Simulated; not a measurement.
## A series of single points on ZrN

System: ZrN (Fm-3m, 2 atoms in the cell).
Method: DFT PBEsol, scalar-relativistic, plane waves, PAW, no spin polarisation.

The 6 runs differ only in the geometry, by an even scaling of the cell at fixed fractional positions.

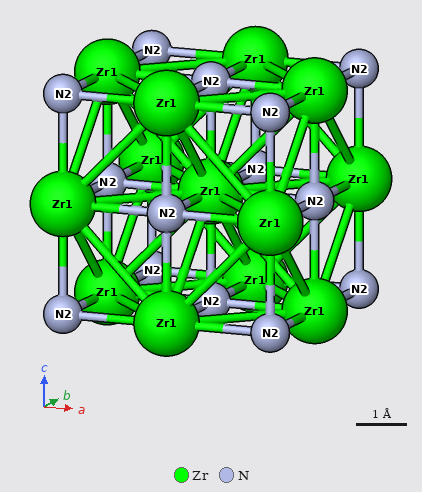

Figure 1. The structure of run 4 (ball-and-stick view of the cell 4 times as large as that of the calculation, set on its symmetry axes, seen slightly off an axis; atoms are numbered from 1 in the order of the input).

## Input of run 4
```yaml
crystal:
  lattice:
    - [0.0, 2.2758239707, 2.2758239707]
    - [2.2758239707, 0.0, 2.2758239707]
    - [2.2758239707, 2.2758239707, 0.0]
  atoms:
    - { symbol: Zr, position: [0.5, 0.5, 0.5] }
    - { symbol: "N", position: [0.0, 0.0, 0.0] }
basis:
  ecutwfc: 420
  ecutrho_ratio: 4
kpoints:
  mp_grid: { grid: [12, 12, 12] }
hamiltonian:
  xc: pbesol
scf:
  occupations: { method: gaussian, width: 0.05 }
output:
  forces: true
  stress: true
  eigenvalues: true
```

Command:
```bash
dft run input.yaml --threads 4 --pin off --max-ram 4096MiB --backend cpu --events-out ev --progress --plain --runs-dir out
```

Lattice vectors (Å) and fractional positions of run 4:
```
   0.000000    2.275824    2.275824
   2.275824    0.000000    2.275824
   2.275824    2.275824    0.000000
Zr  0.500000  0.500000  0.500000
N   0.000000  0.000000  0.000000
```

Run 5 differs from it as follows:
```diff
-    - [0.0, 2.2758239707, 2.2758239707]
-    - [2.2758239707, 0.0, 2.2758239707]
-    - [2.2758239707, 2.2758239707, 0.0]
+    - [0.0, 2.2908960919, 2.2908960919]
+    - [2.2908960919, 0.0, 2.2908960919]
+    - [2.2908960919, 2.2908960919, 0.0]
```

## Results, with one run withheld

```csv
run,volume per atom (Å³),"free energy per atom, from the lowest run given (meV)",pressure (GPa)
1,11.316,17.05,12.02
2,11.552,4.14,5.69
3,11.604,2.48,4.37
4,11.787,0.00,0.01
5,12.023,?,?
6,12.038,4.31,−5.40
```

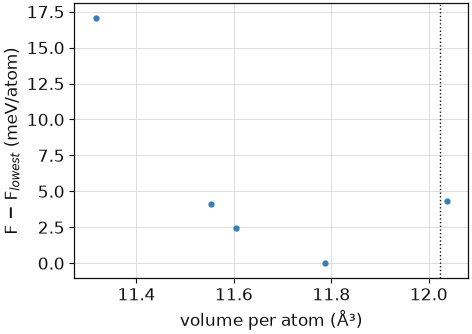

Figure 2. Free energy per atom of the runs given; the dotted line marks run 5.

Fit the runs given and predict run 5.

A cubic polynomial in V^(−2/3) (the Birch–Murnaghan form), fitted to the 5 runs given, misses them by at most 0.01 meV per atom. With x = V^(−2/3) − 0.19453 Å⁻², it reads F = 1.2899 + 1761.2 x + 5.9919e+05 x² − 3.2069e+05 x³ (meV per atom). At run 5 it gives 3.82 meV per atom, and the run itself gives 3.81. The slope of the fit gives a pressure −dF/dV of −5.13 GPa there, and the run prints −5.10 GPa. The fit has its minimum at 11.788 Å³ per atom, where V d²F/dV² gives 270 GPa: the bulk modulus at this level, since symmetry fixes the shape and the positions.

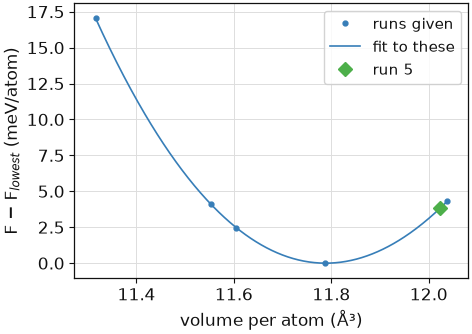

Figure 3. The fit and the withheld run.

## Output, shortened to warnings, some set-up lines, iterations and results (run 5)
```
Basis set: ecut = 420 eV, 459 PW (Γ), exchange–correlation on 48×48×48 points (8 copies of the dense FFT grid, shifted against one another)
Symmetry: 48 space group operations
k-points: 72 of 1728
Initial density: superposition of atomic densities (neutral atoms: chi_scale 0, normalization atom), corrected by the library's trained network
[...]
SCF iter   1: F=—  HF=-4510.984251 eV  |F-HF|=—  |Δ(HF+E_count)|=         —  Δρ=1.18e-2  dr2=3.38e-2  ethr=1.77e-3  ⟨swp⟩=5.1  Hψ=4632  notcnv=0
SCF iter   2: F=—  HF=-4510.976393 eV  |F-HF|=—  |Δ(HF+E_count)|=   7.86e-3  Δρ=2.92e-3  dr2=2.45e-3  ethr=1.99e-4  ⟨swp⟩=2.0  Hψ=1763  notcnv=0  defer=32
SCF iter   3: F=—  HF=-4510.975907 eV  |F-HF|=—  |Δ(HF+E_count)|=   4.86e-4  Δρ=5.14e-4  dr2=4.60e-5  ethr=1.44e-5  ⟨swp⟩=2.0  Hψ=1090  notcnv=0  defer=32
SCF iter   4: F=—  HF=-4510.975902 eV  |F-HF|=—  |Δ(HF+E_count)|=   5.39e-6  Δρ=9.87e-5  dr2=1.44e-6  ethr=2.71e-7  ⟨swp⟩=2.4  Hψ=1171  notcnv=0  defer=32
SCF iter   5: F=-4510.975902 eV  HF=-4510.975902 eV  |F-HF|=2.28e-9  |Δ(HF+E_count)|=   1.32e-7  Δρ=7.67e-6  dr2=5.61e-9  ethr=8.46e-9  ⟨swp⟩=2.5  Hψ=1248  notcnv=0  defer=32
SCF iter   6: F=-4510.975902 eV  HF=-4510.975902 eV  |F-HF|=5.28e-11  |Δ(HF+E_count)|=   3.20e-9  Δρ=1.03e-6  dr2=9.36e-11  ethr=3.30e-11  ⟨swp⟩=3.0  Hψ=3198  notcnv=0
SCF 1 converged in 6 iterations: F = -4510.975902 eV  dr2 = 9.36e-11
SCF converged after 6 iterations
Free energy (F): -4510.975902 eV
Harris-Foulkes:  -4510.975902 eV  (|F-HF|=5.28e-11)
Internal energy: -4510.975862 eV  (E = F + TS)
E sigma→0 (E₀):  -4510.975882 eV
Entropy (-TS):   -0.000040 eV (-0.020 meV/atom)
Fermi energy:    17.542925 eV
--- Per-component energies (eV) ---
  E_band       = -26.900405
  E_kinetic    = 466.717061
  E_local      = -621.822586  (includes V_loc(G=0)·N_el)
  E_nonlocal   = 124.855680
  E_hartree    = 186.232946
  E_xc         = -222.387356
  E_vxc        = -269.572249  (∫ρ·V_xc dr)
  E_paw        = -3021.691642  (= ΣΔE_a)
  E_vpaw       = -99.544358  (= ΣTr[D̂ρ^β])
  E_aug_tail   = 0.000112  (compensation charges beyond the density's cutoff)
  E_ewald      = -1423.073896
  E_core_change = 0.193819  (= ΣΔE_core)
  E_smearing   = -0.000040  (= −TS)
  E_closure    = -0.000000  (closes the sum)
  Σ components = -4510.975902   (vs F -4510.975902, Δ=0.00e0)
--- Forces (eV/Å), atoms counted from 1 ---
  atom   1  Zr     0.00000000    -0.00000000    -0.00000000
  atom   2  N     -0.00000000    -0.00000000    -0.00000000
  max |Σ_I F_I| component: 4.02e-29 eV/Å
--- Stress (GPa, compression-positive) ---
       -5.103773       0.000000       0.000000
        0.000000      -5.103773       0.000000
        0.000000      -0.000000      -5.103773
  P = ⅓ Tr σ = -5.1038 GPa (-51.038 kbar)
```

Notes: The cell holds an odd number of electrons but the run has no spin polarisation.

Time and hardware: 6 timed runs behind this (PBEsol single point; inputs of 2 atoms) needed 1 to 1.1 s of wall time each (median 1 s), on 4 threads (processor not recorded). The program was a development build.
